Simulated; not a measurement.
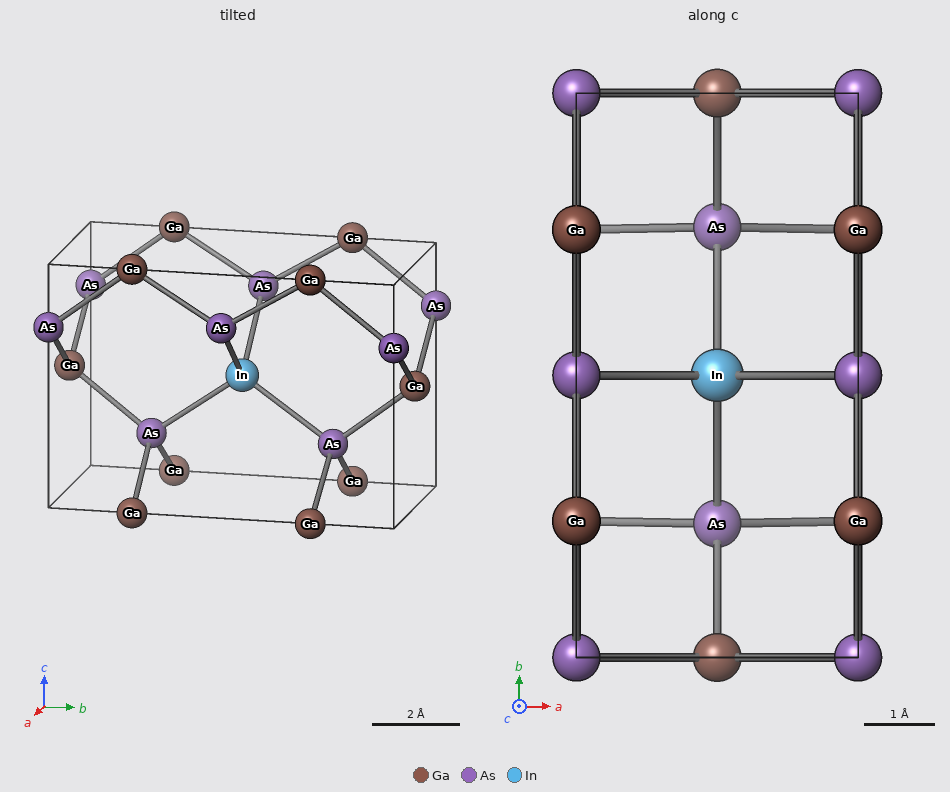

The crystal in a ball-and-stick representation, seen slightly off an axis and along the c axis. The edges of the conventional unit cell are marked.

InGa$_{3}$As$_{4}$, space group Pmm2 (No. 25), a = 4.080 Å, b = 8.175 Å, c = 5.779 Å, α = 90.00°, β = 90.00°, γ = 90.00°. The initial geometry was a structure type filled with these elements by a generator (whether the compound takes this form wasn't checked). Earlier steps of the study, as a rule a relaxation of our own, may have changed the cell and positions, so they can lie some per cent off the listed ones. It went into a calculation with the program.

This one geometry was computed with an electronic-structure code (DFT, plane waves, PAW) at three levels of theory: PBE, r2SCAN and HSE06. It was relaxed beforehand with r2SCAN.

### Which level gives the highest pressure at this volume, and what does that say about its equilibrium volume?

Highest: PBE (2.5 GPa), which points to the largest equilibrium volume. Lowest, with the smallest volume: r2SCAN (0.0 GPa) and HSE06 (0.5 GPa). Levels within 0.5 GPa of each other can't be told apart.

### How does the band gap change with the level of theory?

PBE: a gap of 0.11 eV, direct; r2SCAN: a gap of 0.57 eV, direct; HSE06: a gap of 0.96 eV, direct.

### Collect the results in a table.

| level | cutoff (eV) | k-mesh of the run's cell | gap (eV) | pressure (GPa) |
| --- | --- | --- | --- | --- |
| PBE | 420 | 6×4×4 | 0.11 | 2.5 |
| r2SCAN | 500 | 6×4×4 | 0.57 | 0.0 |
| HSE06 | 420 | 4×2×4 | 0.96 | 0.5 |

Gaps are taken on the k-mesh or band path of each run.

Wall times with 8 atoms in the input: r2SCAN single point, 27 s; PBE band structure, 33 s; HSE06 single point, 3.7 min. They ran on 4 threads of Arm Neoverse V2. Launch command: `dft run input.yaml --threads 4 --pin off --max-ram 6451MiB --backend cpu --events-out ev --progress --plain --runs-dir out`. Each time covers all that its run computed. The hosts were shared, so the times are rough. The program was a development build.
